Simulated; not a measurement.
```cif
data_structure
_symmetry_space_group_name_H-M 'P 1'
_symmetry_Int_Tables_number 1
_cell_length_a 8.1000
_cell_length_b 8.1000
_cell_length_c 8.1000
_cell_angle_alpha 90.000
_cell_angle_beta 90.000
_cell_angle_gamma 90.000
_cell_volume 531.44
loop_
_atom_site_label
_atom_site_type_symbol
_atom_site_fract_x
_atom_site_fract_y
_atom_site_fract_z
_atom_site_occupancy
Al1 Al 0.49911 0.99982 0.00506 1
Al2 Al 0.75148 0.25125 0.99864 1
Al3 Al 0.74485 0.99982 0.25058 1
Al4 Al 0.00029 0.00022 0.01496 1
Al5 Al 0.24743 0.25292 0.99696 1
Al6 Al 0.50120 0.50005 0.01504 1
Al7 Al 0.75180 0.74853 0.99832 1
Al8 Al 0.25447 0.99982 0.25058 1
Al9 Al 0.49911 0.24510 0.25058 1
Al10 Al 0.73484 0.50005 0.24927 1
Al11 Al 0.49911 0.99982 0.49541 1
Al12 Al 0.75254 0.25229 0.50208 1
Al13 Al 0.73487 0.00022 0.74983 1
Al14 Al 0.99841 0.49968 0.05446 1
Al15 Al 0.24711 0.74685 0.99663 1
Al16 Al 0.00029 0.23525 0.24926 1
Al17 Al 0.26406 0.50005 0.24925 1
Al18 Al 0.49911 0.75475 0.25058 1
Al19 Al 0.00029 0.00022 0.48577 1
Al20 Al 0.24637 0.25400 0.50377 1
Al21 Al 0.50122 0.50005 0.48569 1
Al22 Al 0.75287 0.74748 0.50240 1
Al23 Al 0.26403 0.00023 0.74984 1
Al24 Al 0.50121 0.23520 0.74984 1
Al25 Al 0.69718 0.49969 0.75102 1
Al26 Al 0.00029 0.76452 0.24926 1
Al27 Al 0.99842 0.49969 0.43988 1
Al28 Al 0.24605 0.74578 0.50409 1
Al29 Al 0.99841 0.19362 0.75102 1
Al30 Al 0.31191 0.49969 0.75101 1
Al31 Al 0.50121 0.76457 0.74984 1
Al32 Al 0.99841 0.80811 0.75102 1
Al33 Al 0.00624 0.50119 0.74611 1
```

Computed without spin polarisation; PAW files of the earlier set (soft_1).

Computed with an electronic-structure code, DFT PBE-D3(BJ), scalar-relativistic, plane waves, PAW.

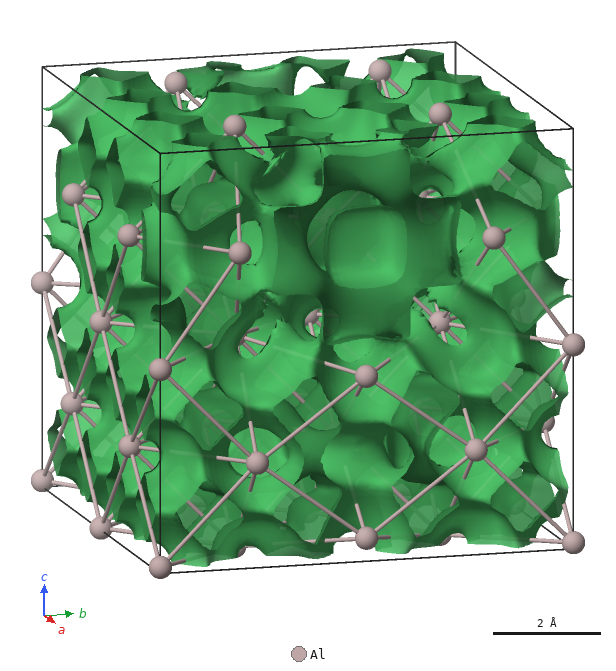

Al (cell with a defect). Isosurface of the ELF at 0.55 (green), seen slightly off an axis. Only the valence region is drawn (cores and ρ < 0.01 e/Å³ removed). Sticks mark near contacts.

**What do the ELF domains correspond to?**

At this value the surface marks out one network that runs through the whole crystal, counted in one cell of 33 atoms. Any copies at cell faces, edges or corners count once. There are no localised bonds or lone pairs at this value.

Values along some short contacts:
Al–Al (2.48 Å): the ELF peaks at about 0.85 between the atoms. Al–Al (2.63 Å): the ELF peaks at about 0.70 between the atoms.

**Metal or insulator at this level of theory?**

It is metallic or semimetallic at this level of theory: no gap opens.

Timing: the PBE-D3(BJ) relaxation behind this (33 atoms in its input) took 88 s (wall time) on 4 threads of Arm Neoverse V2, with a peak memory of 1.4 GiB. The command was `dft run input.yaml --threads 4 --pin off --max-ram 10240MiB --backend cpu --events-out ev --progress --plain --runs-dir out`. The host was shared, so the time is rough. The program was a development build.
